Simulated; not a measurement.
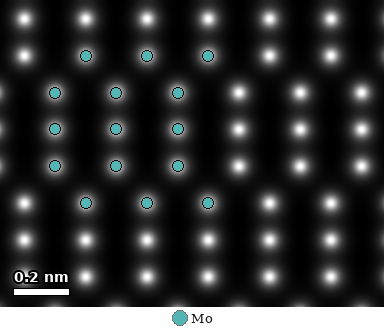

Map of the projected electrostatic potential of Mo (P6/mmm, No. 191) along [101]. Computed as the sum of neutral-atom potentials (tabulated electron scattering factors, B = 0.5 Å²) projected along the beam and smoothed by 0.25 Å; brighter is more positive. Atomic positions: the input geometry of a calculation; the starting structure was generated, so it need not be a known form of this composition.

Coloured dots in one corner mark the columns of the model.

Describe what the image shows.

The columns repeat on a centred rectangular net of 2.23 × 8.06 Å (plane group c2mm). All columns are alike (Mo). The shortest distance between visible columns is 1.34 Å in projection. Along the beam the structure repeats every 5.31 Å (by the cell; the image doesn't show it).

What mean inner potential do neutral atoms give for this crystal?

About 31 V (the sum of the forward scattering factors over the cell volume; bonding usually lowers the true value).

The run behind this (3 atoms in its input) took 17 s (wall time) on one thread of Intel Xeon Platinum 8259CL (Skylake/Cascade Lake). The host was shared, and the program was a development build.
